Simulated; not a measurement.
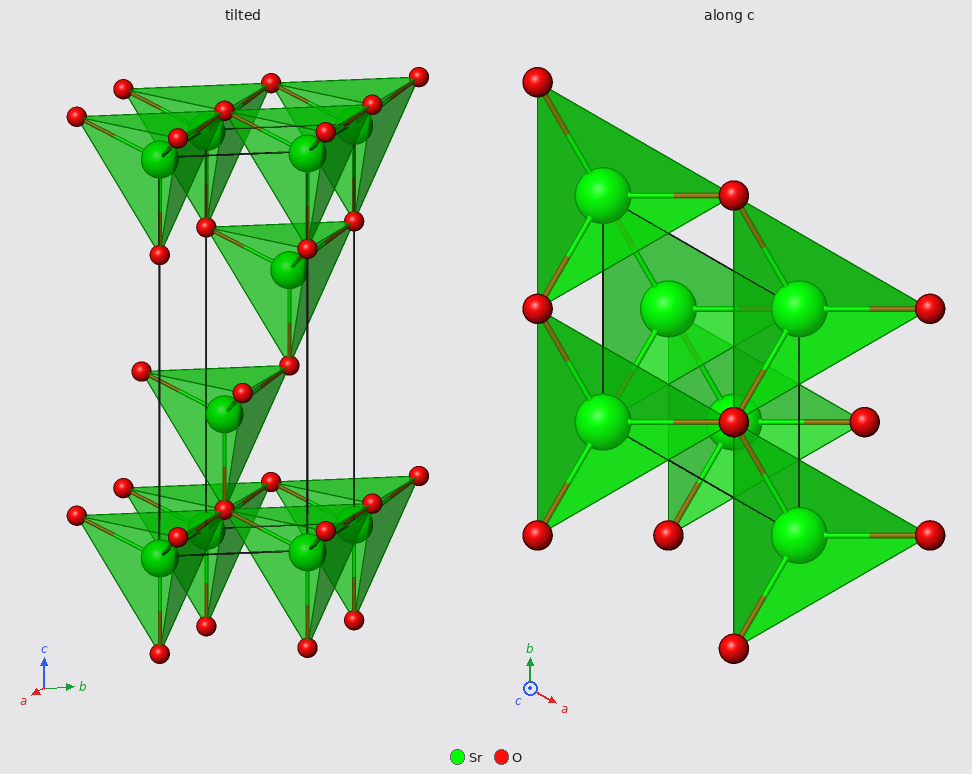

View slightly off an axis and along the c axis, drawn as a polyhedral model. The parallelepiped is the conventional unit cell. A few atoms beyond the faces are included.

SrO, space group R3m (No. 160), a = 3.751 Å, b = 3.751 Å, c = 10.092 Å, α = 90.00°, β = 90.00°, γ = 120.00°. The initial geometry was a structure type filled with these elements by a generator (whether the compound takes this form wasn't checked). The cell was then strained or its atoms displaced on purpose. It was run through an electronic-structure code as a DFT input.

This one geometry was computed with an electronic-structure code (DFT, plane waves, PAW) at three levels of theory: HSE06, PBE and r2SCAN. It was relaxed with r2SCAN and then strained.

> How does the band gap change with the level of theory?

PBE: a gap of 2.65 eV, indirect; r2SCAN: a gap of 3.03 eV, indirect; HSE06: a gap of 4.00 eV, indirect.

> Collect the results in a table.

| level | cutoff (eV) | k-mesh of the run's cell | gap (eV) | pressure (GPa) |
| --- | --- | --- | --- | --- |
| HSE06 | 420 | 6×6×6 | 4.00 | 3.5 |
| PBE | 420 | 8×8×8 | 2.65 | 4.8 |
| r2SCAN | 500 | 8×8×8 | 3.03 | 3.9 |

Gaps are taken on the k-mesh, the band path or extra points of each run.

Wall time of the runs with 2 atoms in the input: PBE single point, 1.4 s; r2SCAN single point, 3.1 s; HSE06 single point, 25 s. They ran on 4 threads (processor not recorded). This isn't a like-for-like benchmark. The program was a development build.
